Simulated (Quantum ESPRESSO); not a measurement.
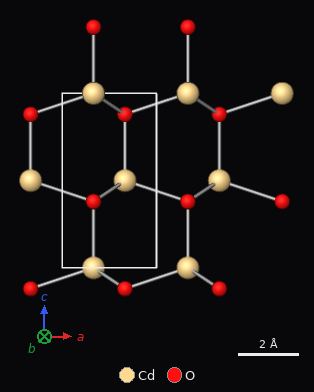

Crystalline CdO (a generated structure, set up in P6_3mc), before the relaxation. A ball-and-stick model of the cell of the calculation, repeated 2 × 1 × 1 with one cell outlined, seen along the b axis.

The run lets cell and atoms move.

Computed with Kohn-Sham DFT of a periodic cell, PBE, GBRV 1.5 PBE (Quantum ESPRESSO).

Input
```
&CONTROL
  calculation = 'vc-relax'
  prefix = 'pwscf'
  outdir = './tmp'
  pseudo_dir = './pseudo'
  tprnfor = .true.
  tstress = .true.
  disk_io = 'low'
  nstep = 40
  forc_conv_thr = 0.0004
  etot_conv_thr = 1d-05
/
&SYSTEM
  ibrav = 0
  nat = 4
  ntyp = 2
  ecutwfc = 45
  ecutrho = 360
  nbnd = 26
  occupations = 'smearing'
  smearing = 'fd'
  degauss = 0.00367493
/
&ELECTRONS
  conv_thr = 8d-10
  electron_maxstep = 120
  mixing_beta = 0.5
/
&IONS
  ion_dynamics = 'bfgs'
/
&CELL
  cell_dynamics = 'bfgs'
  press = 0
  press_conv_thr = 0.3
/
ATOMIC_SPECIES
Cd   112.4140 cd_pbe_v1.uspp.F.UPF
O     15.9990 o_pbe_v1.2.uspp.F.UPF
CELL_PARAMETERS angstrom
   3.6600000000    0.0000000000    0.0000000000
  -1.8300000000    3.1696529779    0.0000000000
   0.0000000000    0.0000000000    5.8600000000
ATOMIC_POSITIONS crystal
Cd     0.3333333333    0.6666666667    0.0000000000
Cd     0.6666666667    0.3333333333    0.5000000000
O      0.3333333333    0.6666666667    0.3800000000
O      0.6666666667    0.3333333333    0.8800000000
K_POINTS automatic
8 8 5 0 0 0
```

Launched with:
```bash
OMP_NUM_THREADS=1 pw.x -in pw.in > pw.out
```

What does the optimiser find from here?

The largest moves relative to the cell, 0.019 Å, are those of Cd and O atoms. Largest moves by element: O 0.019 Å, Cd 0.019 Å. The drawn cell changes as follows: a = b 3.660 → 3.681 Å (+0.6 %), c 5.860 → 5.807 Å (−0.9 %); the volume changes by +0.2 %. Among the contacts that change: Cd–O 2.227 → 2.245 Å. The space group stays P6_3mc (No. 186). Over 9 geometry steps the energy falls by 0.5 meV per atom. Largest force component: 0.058 eV/Å at the start, 0.0031 eV/Å at the end. The pressure goes from 0.32 to 0.00 GPa.

The end point in the same view:

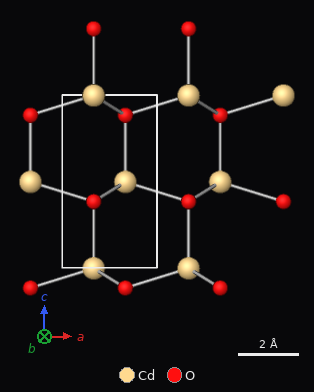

Cost: the PBE cell relaxation behind this (4 atoms in its input) took 5.5 min of wall time on one thread of AMD EPYC 7R43 (Zen 3). The host was shared with other jobs. Quantum ESPRESSO was version 7.5.
